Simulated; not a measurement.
A series of calculations on YbP

**1. Relaxation**

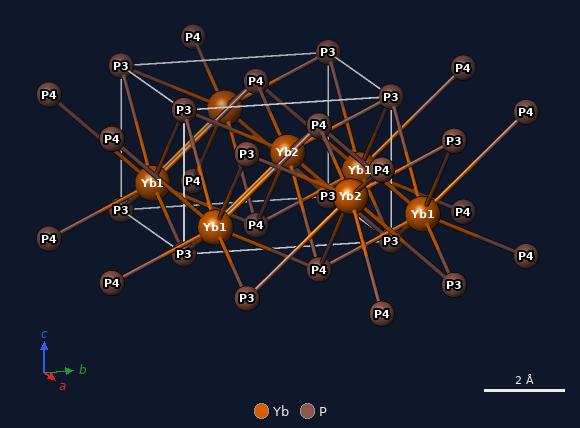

Starting structure of solid YbP (built on the PbO type) (coarse preliminary run). A ball-and-stick model of the cell of the calculation, repeated 2 × 1 × 1 with one cell outlined, seen slightly off an axis.

Case: volume 27.331 Å^3/atom.

Method: DFT PBE+U, scalar-relativistic, plane waves, PAW.

The input:
```yaml
crystal:
  lattice:
    - [5.4337947552, 0.0, 0.0]
    - [0.0, 5.4337947552, 0.0]
    - [0.0, 0.0, 3.7026028522]
  atoms:
    - { symbol: Yb, position: [0.5, 0.0, 0.3389601061], spin: 0.05 }
    - { symbol: Yb, position: [0.0, 0.5, 0.6610398939], spin: 0.05 }
    - { symbol: P, position: [0.0, 0.0, 0.0] }
    - { symbol: P, position: [0.5, 0.5, 0.0] }
basis:
  ecutwfc: 420
  ecutrho_ratio: 4
kpoints:
  mp_grid: { grid: [4, 4, 4] }
hamiltonian:
  xc: pbe
  hubbard:
    sites:
      - { species: Yb, l: f, u_eff: 6.0, starting_ns: start.occupation_matrices }
    ns_hold: { iters: 6 }
scf:
  occupations: { method: gaussian, width: 0.05 }
  lower_state_search: "off"
output:
  forces: true
  stress: true
  eigenvalues: true
  populations: true
magnetization:
  spin_polarized: true
relax:
  f_tol: 0.04
  max_steps: 40
  cell: { stress_tol: 0.4, fix: [volume] }
```

Launched with:
```bash
dft run input.yaml --threads 2 --pin off --max-ram 2662MiB --backend cpu --events-out ev --progress --plain --runs-dir out
```

Q: Predict the outcome.

A: Over 3 accepted moves (4 points after the start) the energy falls by 30.6 meV per cell of the calculation. The largest force component goes from 0.072 to 0.009 eV/Å. Pressure: −6.89 GPa at the start and −8.41 GPa at the end. The SCF was repeated once at an unchanged geometry on a basis and grid sized afresh for the cell, which shifted the energy by 0.2 meV per cell of the calculation at most. The largest moves relative to the cell, 0.28 Å, are those of Yb1 and Yb2. Yb2 goes along −c. P stays in place. The drawn cell changes at constant volume: a = b 5.434 → 5.511 Å (+1.4 %), c 3.703 → 3.599 Å (−2.8 %). Among the contacts that change: Yb1–P3 3.657 → 3.466 Å, Yb1–P3 (another image) 2.993 → 3.136 Å, Yb1–Yb1 3.703 → 3.599 Å. Bond angles that change, for instance: P3–Yb1–P3 130.4° → 123.0°, Yb1–P3–Yb1 130.4° → 123.0°, Yb1–P3–Yb2 100.1° → 103.2°. The space group stays P4/nmm (No. 129). The program noted that the starting moments weren't kept. Cost: 37 s on 2 threads of Arm Neoverse V2, on a shared host, peak memory 0.51 GiB.

History of the run:

| step | E − E(0), meV/atom | largest force component, eV/Å | pressure, GPa | note |
| --- | --- | --- | --- | --- |
| 0 | 0.00 | 0.0720 | -6.89 |  |
| 1 | -2.38 | 0.0830 | -7.22 |  |
| 2 | -6.46 | 0.0389 | -7.98 |  |
| 3 | -7.62 | 0.0090 | -8.41 |  |
| 4 | -7.66 | 0.0090 | -8.41 | same geometry, new basis |

The structure at the end:

```xyz
4
Lattice="5.5112 0.0000 0.0000 0.0000 5.5112 0.0000 0.0000 0.0000 3.5993" Properties=species:S:1:pos:R:3 pbc="T T T"
Yb    2.7556    5.5112    1.4976
Yb    5.5112    2.7556    2.1017
P     5.5112    5.5112    0.0000
P     2.7556    2.7556    0.0000
```

The end point in the same view:

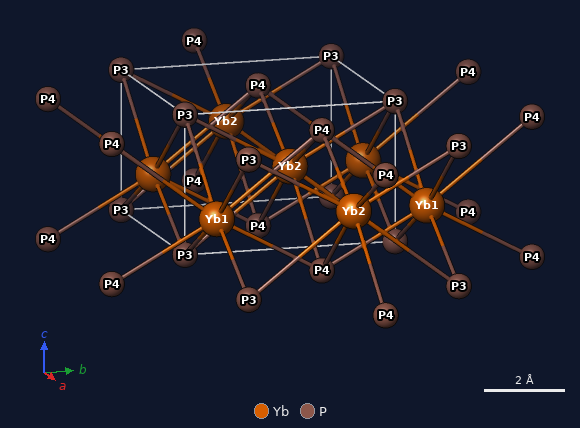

Limits of the set-up: the k-point mesh may be coarse for a cell with partly filled bands.

**2. Relaxation**

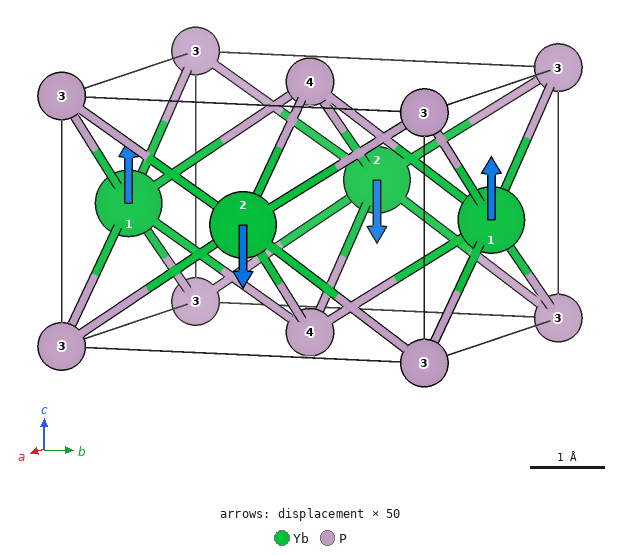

A relaxation of solid YbP (built on the PbO type) (coarse preliminary run). The starting structure is drawn; blue arrows show the displacements (the part carried along by the change of the cell is left out), magnified 50 times.

Style: ball-and-stick. Shown: the cell of the calculation, slightly off an axis.

Case: volume 23.368 Å^3/atom.

Computed with an electronic-structure code, DFT PBE+U, scalar-relativistic, plane waves, PAW. Set-up: plane-wave cutoff 420 eV; k-point mesh 4 × 4 × 4; occupations gaussian; smearing width 0.05 eV; U Yb 6.0 eV; collinear spin; cell relaxed at fixed volume; force threshold 0.04 eV/Å; at most 40 steps.

Which element moves most?

Answer. Ytterbium: up to 0.018 Å, against 0.000 Å for phosphorus.

Describe the change and its energy.

Answer. The energy falls by 3.9 meV per cell of the calculation in 2 accepted moves (3 points after the start). Largest force component: 0.028 eV/Å at the start, 0.02 eV/Å at the end. Pressure: −4.22 GPa at the start and −4.29 GPa at the end. The SCF was repeated once at an unchanged geometry on a basis and grid sized afresh for the cell, which shifted the energy by 0.1 meV per cell of the calculation at most. The largest moves relative to the cell, 0.018 Å, are those of Yb1 and Yb2. Yb1 goes along +c. P stays in place. The drawn cell changes at constant volume: a = b 5.232 → 5.251 Å (+0.4 %), c 3.415 → 3.390 Å (−0.8 %). Among the contacts that change: Yb1–Yb1 3.415 → 3.390 Å, Yb1–P3 3.090 → 3.101 Å, Yb1–P3 (another image) 3.159 → 3.150 Å. The space group stays P4/nmm (No. 129). The program noted that the starting moments weren't kept. The run took 20 s on 2 threads of Arm Neoverse V2, on a shared host, peak memory 0.48 GiB.

Limits of the set-up: the k-point mesh may be coarse for a cell with partly filled bands.

**3. A change**

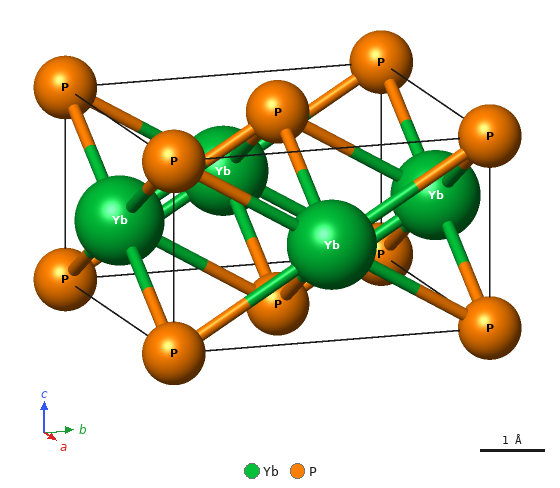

The starting point is crystalline YbP (built on the PbO type). The picture is a ball-and-stick view of the cell of the calculation, seen slightly off an axis.

Computed with DFT PBE+U, scalar-relativistic, plane waves, PAW. Set-up: plane-wave cutoff 420 eV; k-point mesh 6 × 6 × 8; occupations gaussian; smearing width 0.05 eV; U Yb 6.0 eV; collinear spin.

Change: The volume is changed by +4.0 %. The cell's shape and the atoms are relaxed at that volume.

The input:
```yaml
crystal:
  lattice:
    - [5.2996818081, 0.0, 0.0]
    - [0.0, 5.2996818081, 0.0]
    - [0.0, 0.0, 3.1428413328]
  atoms:
    - { symbol: Yb, position: [0.5, 0.0, 0.4999208468], spin: 0.05 }
    - { symbol: Yb, position: [0.0, 0.5, 0.5000791532], spin: 0.05 }
    - { symbol: P, position: [0.0, 0.0, 0.0] }
    - { symbol: P, position: [0.5, 0.5, 0.0] }
basis:
  ecutwfc: 420
  ecutrho_ratio: 4
kpoints:
  mp_grid: { grid: [6, 6, 8] }
hamiltonian:
  xc: pbe
  hubbard:
    sites:
      - { species: Yb, l: f, u_eff: 6.0, starting_ns: start.occupation_matrices }
    ns_hold: { iters: 6 }
scf:
  occupations: { method: gaussian, width: 0.05 }
  lower_state_search: "off"
output:
  forces: true
  stress: true
  eigenvalues: true
  populations: true
  write_density: true
  write_potential: true
  elf: true
  volumetric_format: npy
magnetization:
  spin_polarized: true
relax:
  f_tol: 0.01
  max_steps: 40
  cell: { stress_tol: 0.1, fix: [volume] }
```

Launched with:
```bash
dft run input.yaml --threads 2 --pin off --max-ram 2662MiB --backend cpu --events-out ev --progress --plain --runs-dir out
```

Q: What does the calculation give for the changed structure?

A: The energy rises by 6.1 meV per atom. Pressure: 0.0 GPa before, −2.1 GPa after. The volume changes by +4.0 %, with a = b 5.236 → 5.296 Å (+1.1 %), c 3.096 → 3.148 Å (+1.7 %). No atom moves by more than 0.005 Å relative to the cell. Among the bonded contacts that change: Yb–Yb 3.096 → 3.148 Å, P–Yb 3.041 → 3.080 Å.

Drawn alike, the variant:

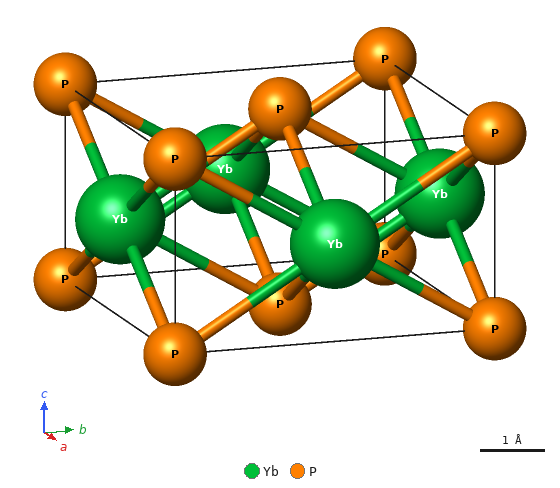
